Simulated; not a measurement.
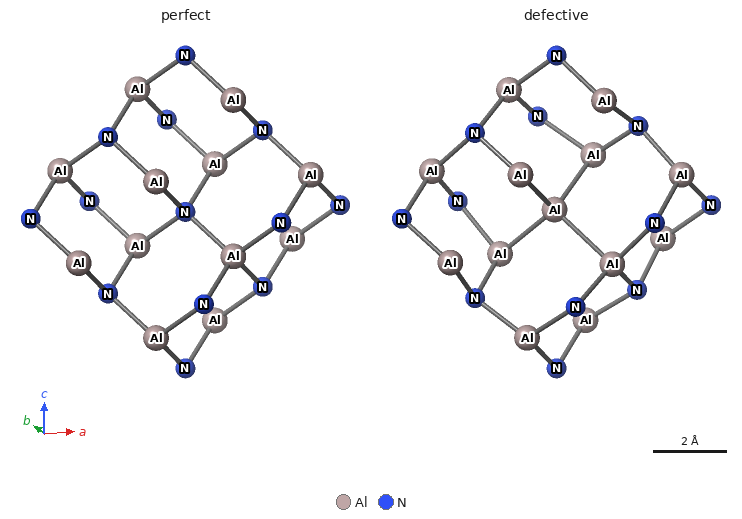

Left: perfect AlN. Right: the same region with one point defect, after relaxing the atoms in a supercell of 64 sites. Style: ball-and-stick. Shown: the atoms within 4.6 Å of one point, in a slice 4.2 Å thick across the line of sight, slightly off an axis.

The calculation used DFT, PBEsol, PAW, plane waves. (plane-wave cutoff 420 eV; k-point mesh 1 × 1 × 1; mesh shifted by (0.25, 0.25, 0.25); collinear spin) Fermi-Dirac smearing of 0.01 eV. A uniform background neutralises the charged cell. The axes drawn are those of the host's conventional cell.

What kind of defect was made?

A nitrogen atom is replaced by aluminium.

The charge state of the cell is −1.

What does the relaxation do around it?

In the host the N atom has 4 Al at 1.90 Å; the Al atom ends with 4 Al at 2.23 to 2.28 Å. Of the host's atoms, an aluminium atom moves furthest from its site, by 0.39 Å. The Al atom itself moves about 0.08 Å from where it was put, the exact value depending on how a shift of the host is counted. The cell's net moment is 1.00 μB.

Limits of the set-up: the cell is charged, on a uniform background, and energies carry no finite-size correction.

Timing: the PBEsol relaxation behind this (64 atoms in its input) took 71 s (wall time) on 7 threads of Arm Neoverse V2. Launch command: `dft run in.yaml --threads 7 --pin off --max-ram 13300MiB --runs-dir r --events-out ev --progress --plain`. The machine was shared, and the program was a development build.
